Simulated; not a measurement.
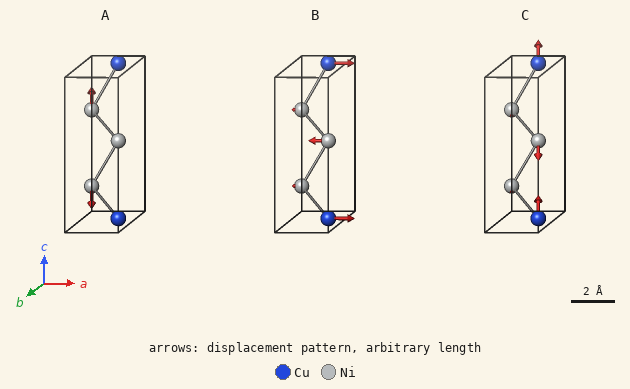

Modes of solid CuNi₃ (a generated structure), space group P-6m2 (No. 187), at the zone centre (one member of each degenerate set). The red arrows give the relative displacements of the atoms. The picture is a ball-and-stick view of the cell of the calculation, seen from a free direction.

Theory: DFT PBE, scalar-relativistic, plane waves, PAW.

The frequencies depend somewhat on the k-mesh and the smearing.

**Give the symmetry species and the selection rules of each.**

A is A₁′, Raman-active by symmetry (210 cm⁻¹). B is E′, infrared- and Raman-active by symmetry (85 cm⁻¹). C is A₂″, infrared-active by symmetry (205 cm⁻¹). In a metal the free carriers screen the infrared response.

Timing: the PBE phonon run behind this took 39 min of wall time on 4 threads of Intel Xeon at 2.7 GHz, with a peak memory of 5.9 GiB. The host was shared, so the time is rough. The program was a development build.
